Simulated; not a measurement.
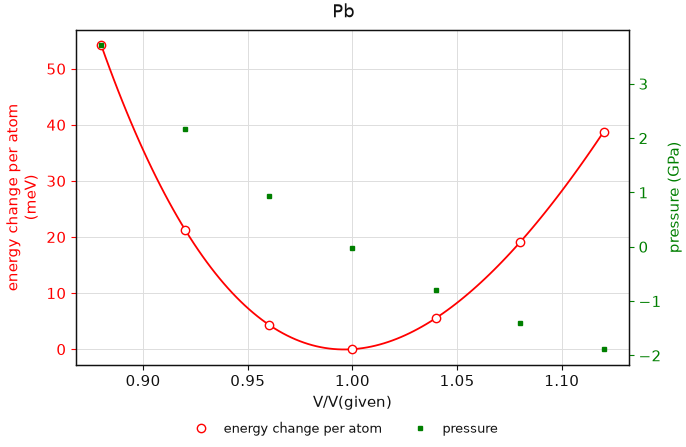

The figure shows the energy change per atom and pressure against V/V(given) for Pb, space group Fd-3m (No. 227).

Cell as given: a = 5.070 Å, b = 5.070 Å, c = 5.070 Å, α = 60.00°, β = 60.00°, γ = 60.00°; 2 atoms.

How it was computed, with an electronic-structure code: plane-wave DFT, scalar-relativistic PAW made under PBE with cores redone for the functional, no dispersion; the given relaxed cell is scaled uniformly, energy at zero smearing counts from the unscaled cell, pressure at the given Fermi-Dirac smearing is positive in compression. Level: RPBE, no spin polarisation.

| setting | value |
| --- | --- |
| wave cutoff | 420 eV |
| smearing width | 0.1 eV |
| k mesh | 9×9×9 |

V(given) is 46.07 Å³/atom.

**How stiff is the solid, and where is its volume at rest?**

A third-order Birch–Murnaghan fit gives V0 = 45.89 Å³/atom, B0 = 22 GPa and B′ = 4.8.

**What does the pressure do across the range?**

It falls from 3.71 GPa at V/V(given) 0.88 to −1.89 GPa at 1.12, and changes sign near 1.00.

Run times: 7 timed runs behind this (RPBE equation of state; inputs of 2 atoms) took 1.5 to 2.2 s of wall time each (median 1.6 s), on 2 threads of Arm Neoverse V2. The hosts were shared with other jobs. The program was a development build.
